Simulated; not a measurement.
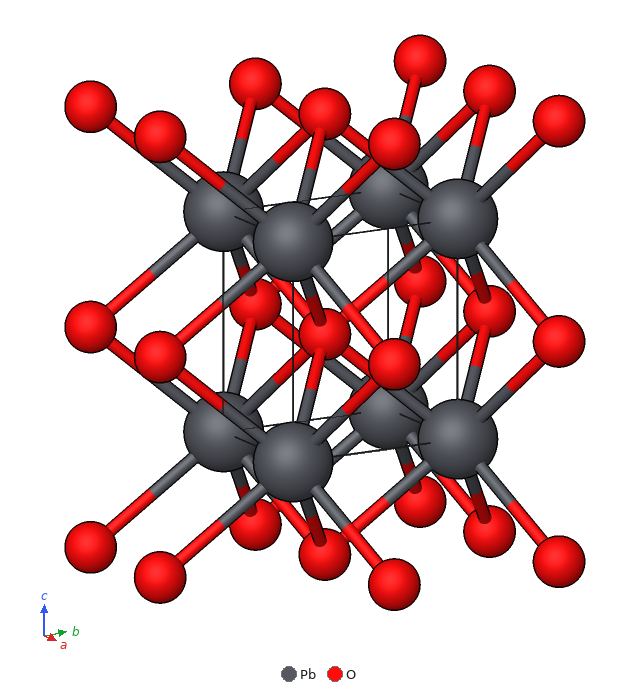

Shown here is a ball-and-stick view of the crystal, taken slightly off an axis. One conventional unit cell is framed, with atoms on its boundary repeated. Bonds that leave the box are completed with the atoms at their other ends.

PbO, tungsten carbide (WC) type, space group P-6m2 (No. 187), a = 3.568 Å, b = 3.568 Å, c = 3.295 Å, α = 90.00°, β = 90.00°, γ = 120.00°. The cell started as a structure type filled with these elements by a generator (whether the compound takes this form wasn't checked). Earlier steps of the study, as a rule a relaxation of our own, may have changed the cell and positions, so they can lie some per cent off the listed ones. An electronic-structure calculation with the program was run on it.

This one geometry was computed with an electronic-structure code (DFT, plane waves, PAW) at five levels of theory: PBEsol, PBE with spin-orbit coupling, LDA, PBE and r2SCAN.

Q: Which level gives the highest pressure at this volume, and what does that say about its equilibrium volume?

A: Highest: PBE with spin-orbit coupling (-0.1 GPa) and PBE (0.0 GPa), which points to the largest equilibrium volume. Lowest, with the smallest volume: LDA (-7.4 GPa). Levels within 0.5 GPa of each other can't be told apart.

Q: How does the band gap change with the level of theory?

A: PBEsol: a metal; PBE with spin-orbit coupling: a metal; LDA: a metal; PBE: a metal; r2SCAN: a gap of 0.29 eV on the k-mesh.

Q: Collect the results in a table.

A:
| level | cutoff (eV) | k-mesh of the run's cell | gap (eV) | pressure (GPa) |
| --- | --- | --- | --- | --- |
| PBEsol | 420 | 12×12×10 | metal | -4.4 |
| PBE with spin-orbit coupling | 420 | 12×12×10 | metal | -0.1 |
| LDA | 420 | 12×12×10 | metal | -7.4 |
| PBE | 420 | 12×12×10 | metal | 0.0 |
| r2SCAN | 500 | 12×12×10 | 0.29 | -2.9 |

Gaps are taken on the k-mesh or band path of each run.

Wall-clock times with 2 atoms in the input: LDA single point, 3.2 s; PBEsol single point, 3.2 s; r2SCAN single point, 8.3 s; PBE single point, 17 s; PBE single point with spin-orbit coupling, 19 s. They ran on 2 threads of Arm Neoverse V2. Launch command: `dft run input.yaml --threads 2 --pin off --max-ram 2662MiB --backend cpu --events-out ev --progress --plain --runs-dir out`. The times give a sense of scale, and aren't a controlled comparison. The hosts were shared, so the times are rough. The program was a development build.
